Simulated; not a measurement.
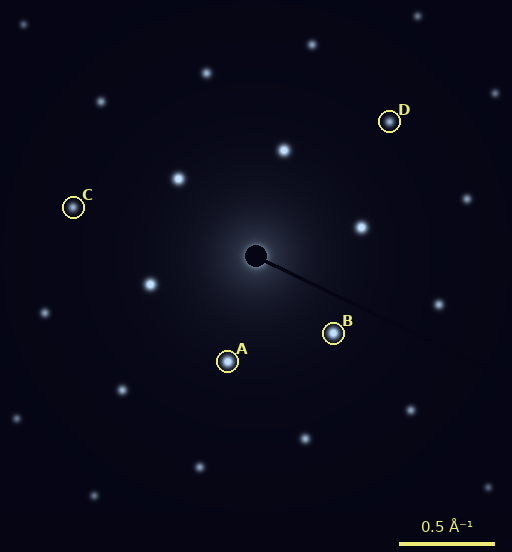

The pattern is a kinematic simulation for 100 kV electrons (no multiple scattering; isotropic B = 0.3 Å²). The zone axis points towards the electron source and the pattern is seen from the source side.

Y, space group Fm-3m (No. 225), a = 4.91 Å. Structure: the input geometry of an electronic-structure calculation (not necessarily at equilibrium); the starting structure was generated, so it need not be a known form of this composition.

Spot A is indexed -2 2 0 and spot B -2 0 2.

> Give hkl for C, D.

C = A − 2B = 2 2 -4 (d = 1.002 Å). D = −2A + B = 2 -4 2 (d = 1.002 Å).

> Which zone axis is this?

The cross product of A and B is parallel to [111]; every spot obeys hu + kv + lw = 0.

> What are the spacings of A and B and the angle between them?

d(A) = 1.735 Å, d(B) = 1.735 Å, and the angle is 60.0°.

Timing: the run behind this took 0.96 s of wall time on 2 threads (processor not recorded). The program was a development build.
